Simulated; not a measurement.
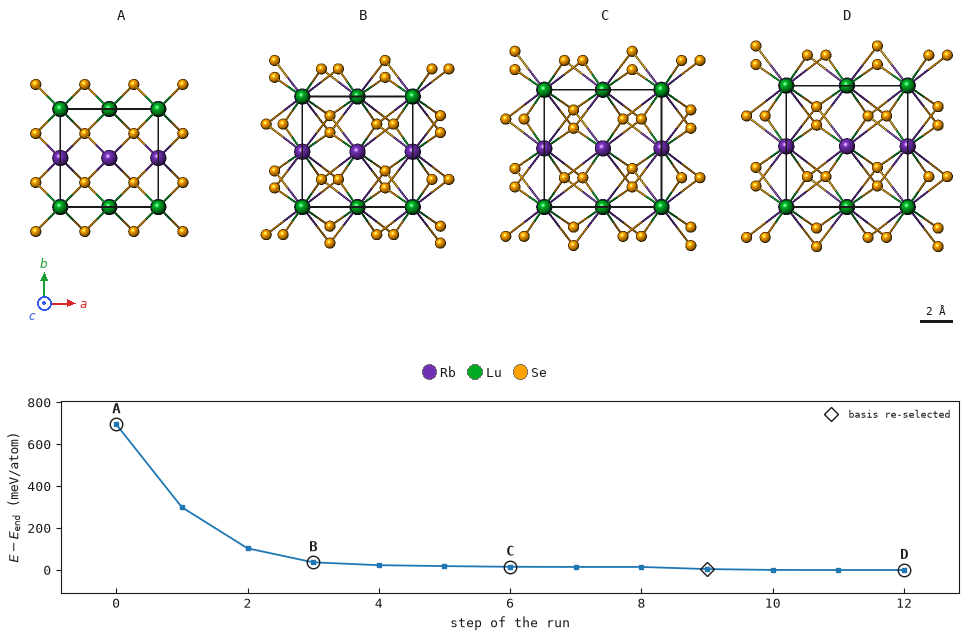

Frames of a relaxation of crystalline RbLuSe$_{2}$ (built on the GaCuS2-122 type type), marked on the history of the run. The picture is a ball-and-stick view of the conventional cell (2 times the calculation's cell), seen along the c axis. Lengths and directions refer to the drawn axes.

All numbers below come from DFT, PBEsol, plane waves, PAW.

Input
```yaml
crystal:
  lattice:
    - [-3.09517166, 3.09517166, 6.12752265]
    - [3.09517166, -3.09517166, 6.12752265]
    - [3.09517166, 3.09517166, -6.12752265]
  atoms:
    - { symbol: Rb, position: [0.5, 0.5, 0.0] }
    - { symbol: Rb, position: [0.25, 0.75, 0.5] }
    - { symbol: Lu, position: [0.75, 0.25, 0.5] }
    - { symbol: Lu, position: [0.0, 0.0, 0.0] }
    - { symbol: Se, position: [0.875, 0.87518395, 0.50018395] }
    - { symbol: Se, position: [0.12481605, 0.625, 0.99981605] }
    - { symbol: Se, position: [0.375, 0.37481605, 0.49981605] }
    - { symbol: Se, position: [0.62518395, 0.125, 0.00018395] }
kpoints:
  mp_grid: { grid: [6, 6, 6] }
hamiltonian:
  xc: pbesol
scf:
  occupations: { method: fermi_dirac, width: 0.03 }
relax:
  f_tol: 0.01
  cell: {}
  max_steps: 120
```

Command:
```bash
dft run input.yaml --threads 4 --pin off --max-ram 4608MiB --backend cpu --events-out ev --progress --plain --runs-dir out
```

What happens along the run?

The run was cut off at its time limit before it had confirmed the relaxation, so the last structure need not be the relaxed one. The largest moves relative to the cell, 0.58 Å, are those of Se5, Se6, Se7 and Se8. Se7 goes along −a. Lu and Rb stay in place. The volume changes by +23.7 %, with a = b 6.190 → 7.669 Å (+23.9 %), c 12.255 → 9.881 Å (−19.4 %). Some distances before and after: Rb1–Se5 2.672 → 3.386 Å, Lu3–Se5 2.671 → 2.641 Å. Bond angles that change, for instance: Se5–Rb1–Se7 110.0° → 137.2°, Rb1–Se7–Rb2 109.2° → 84.7°, Rb1–Se7–Lu4 110.0° → 127.8°. The space group stays I-42d (No. 122). After 11 accepted moves (12 points after the start) the energy has fallen by 696 meV per atom. Largest force component: 3.4 eV/Å at the start, 0.0036 eV/Å at the end. The pressure goes from 12.48 to 0.00 GPa. At 1 point the geometry stayed and the basis and grid were re-selected for the new cell (energy shift of 10.2 meV per atom at most each time). Cost: 5.7 min on 4 threads of Arm Neoverse V1, on a shared host, peak memory 1.1 GiB. From step 0 to 3: Se atoms move most (0.53 Å), volume +28.3 %, energy −659 meV per atom. From step 3 to 6: energy −21.4 meV per atom. From step 6 to 12: Se atoms move most (0.02 Å), volume −3.4 %, energy −15.4 meV per atom.

```csv
step,"E − E(0), meV/atom","largest force component, eV/Å","pressure, GPa","volume, Å³/atom",note
0,0.00,3.3588,12.48,29.351,
1,-395.88,1.6091,6.89,31.976,
2,-592.05,0.6663,2.63,35.326,
3,-658.89,0.1033,1.01,37.648,
4,-672.60,0.0578,-0.37,39.272,
5,-677.06,0.0258,-0.24,38.672,
6,-680.31,0.0042,-0.01,37.615,
7,-680.97,0.0147,-0.12,36.927,
8,-681.03,0.0004,0.04,36.823,
9,-691.27,0.0021,0.49,36.823,"same geometry, new basis"
10,-695.27,0.0112,0.22,36.157,
11,-695.66,0.0020,-0.06,36.229,
12,-695.71,0.0036,0.00,36.321,
```
